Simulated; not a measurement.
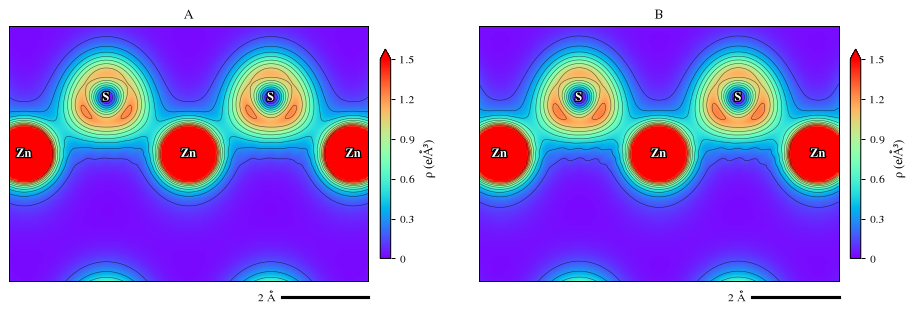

ZnS. The valence charge density (pseudo) of two cells that differ in size and shape, on the (011̄) plane of each (indices in the axes of the calculation cell), at one length scale and on one colour scale; one has 17.8 and the other 19.0 Å³ an atom.

Computed with an electronic-structure code, DFT, r2SCAN, plane waves, PAW.

The density is the valence pseudo-density of a PAW calculation; it isn't the true density close to the nuclei.

Which panel shows the smaller cell, and what does the compression change?

Answer. Panel B is the smaller cell, by 6 % in volume. From the larger cell to the smaller, the shortest Zn–S contact goes from 2.31 to 2.26 Å, and the density at its midpoint from 0.54 to 0.59 e/Å³; the pressure goes from 2.1 to 9 GPa; the Kohn–Sham gap goes from 2.7 eV to 3.1 eV.

Time and hardware: of two timed runs behind this (r2SCAN single point; inputs of 2 atoms), the shorter took 3.5 s of wall time and the longer 5.5 s, on 4 threads of Intel Xeon at 2.5 GHz (Skylake/Cascade Lake). The hosts were shared, and the program was a development build.
